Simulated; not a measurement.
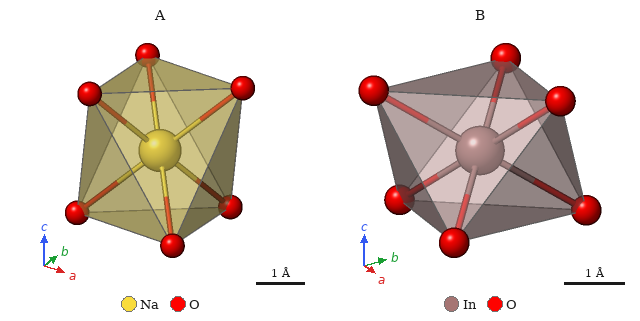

Coordination polyhedra in NaInO2 (R-3m). Shape measures S are computed against regular polyhedra or, for capped shapes, the nearer of the equal-edge and equal-bond forms. Geometry: the structure of a calculation's input, shown in its standard cell. It was generated, so it need not be a known form of this composition.

**Name each polyhedron.**

A. NaO6: a slightly distorted octahedron (coordination number 6, S = 0.60; next best trigonal prism, S = 15.0); mean bond 2.43 Å.
B. InO6: a slightly distorted octahedron (coordination number 6, S = 0.34; next best trigonal prism, S = 16.5); mean bond 2.20 Å.

Time and hardware: the calculation behind this (4 atoms in its input) took 27 s on 2 threads of Arm Neoverse V2, with a peak memory of 0.35 GiB. The host was shared, and the program was a development build.
